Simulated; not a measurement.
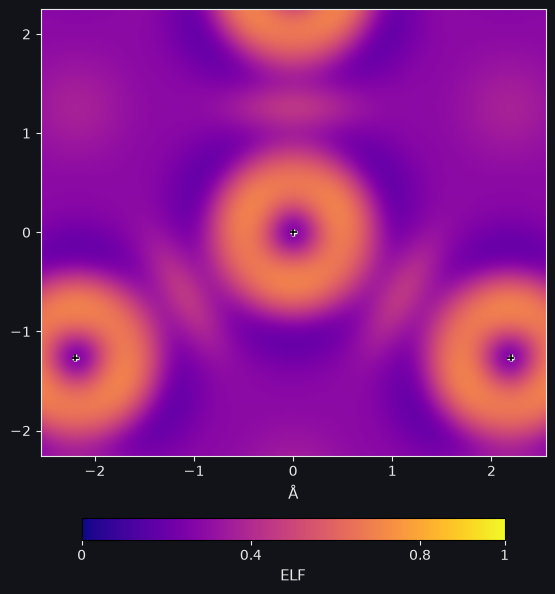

The ELF on a plane through atoms (crosses mark nuclei in the plane).

Computed with an electronic-structure code, DFT, revPBE, plane waves (420 eV) with PAW, scalar-relativistic.

Candidates:
A. Ir, a = 4.39 Å, b = 4.39 Å, c = 2.71 Å, α = 90.00°, β = 90.00°, γ = 120.00°. Space group P6/mmm; set up as Ir, omega (AlB2-type); a generated structure, not necessarily the stable one; a base cell at its own volume; computed without spin polarisation.
B. Ni, a = 5.14 Å, b = 5.14 Å, c = 5.14 Å, α = 90.00°, β = 90.00°, γ = 90.00°. Space group Fd-3m; set up as Ni, diamond; a generated structure, not necessarily the stable one; computed without spin polarisation.

Q: Which system is this?

A: Candidate A: Ir on the (001) plane of the conventional cell, which holds Ir. Ir–Ir (2.54 Å): the ELF is about 0.45 at the midpoint.

Time and hardware: of two timed runs behind this (inputs of 2 to 3 atoms), the shorter took 4.2 s of wall time and the longer 6.9 s, on 2 threads (processor not recorded). For example: revPBE equation of state, 6.9 s. The program was a development build.
